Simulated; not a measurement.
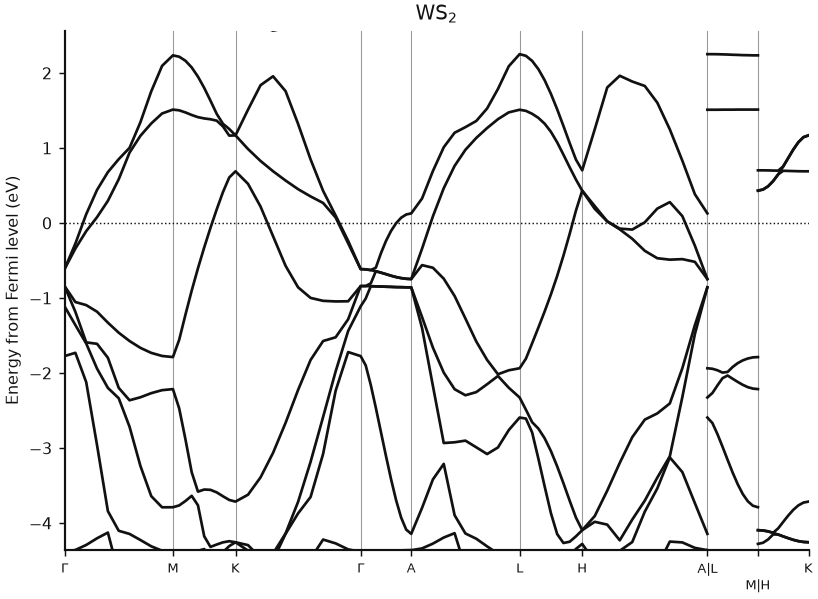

Band structure. Energies are counted from the Fermi level.

Which Bravais lattice do the labels of the path belong to?

Answer. A hexagonal (primitive) lattice: the path Γ–M–K–Γ–A–L–H–A|L–M|H–K runs through the special points of its Brillouin zone.

The material is CdI2-type WS₂, space group P-3m1, 3 atoms in the cell, relaxed with r2SCAN+rVV10; a = 3.229 Å, c = 5.994 Å (hexagonal axes).

Computed with an electronic-structure code: PBE, built-in PAW set, no spin polarisation, no spin-orbit coupling, 12×12×4 k mesh, 420 eV cutoff, Fermi-Dirac smearing of 0.02 eV.

Does this material conduct, going by its bands?

Answer. A metal: 3 bands cross the Fermi level along this path.

On which lines of the path do bands cross the Fermi level?

Answer. Bands cross the Fermi level on Γ–M, M–K, K–Γ, Γ–A, A–L, L–H and H–A, and not on L–M and H–K.

Spin-orbit coupling is left out, which matters for W. The k mesh is thin for a metal, so its Fermi level is uncertain. The cell is at 3 GPa in this functional. The usual form of WS2 is the layered 2H or 3R polytype. Bands are joined in order of energy, so crossings between the computed points show as kinks or gaps.

The PBE band structure behind this (3 atoms in its input) took 2.9 s (wall time) on 2 threads of Arm Neoverse V1, with a peak memory of 0.35 GiB. Command: `dft run input.yaml --threads 2 --pin off --max-ram 2211MiB --backend cpu --events-out ev --progress --plain --runs-dir out`. The host was shared with other jobs. The program was a development build.
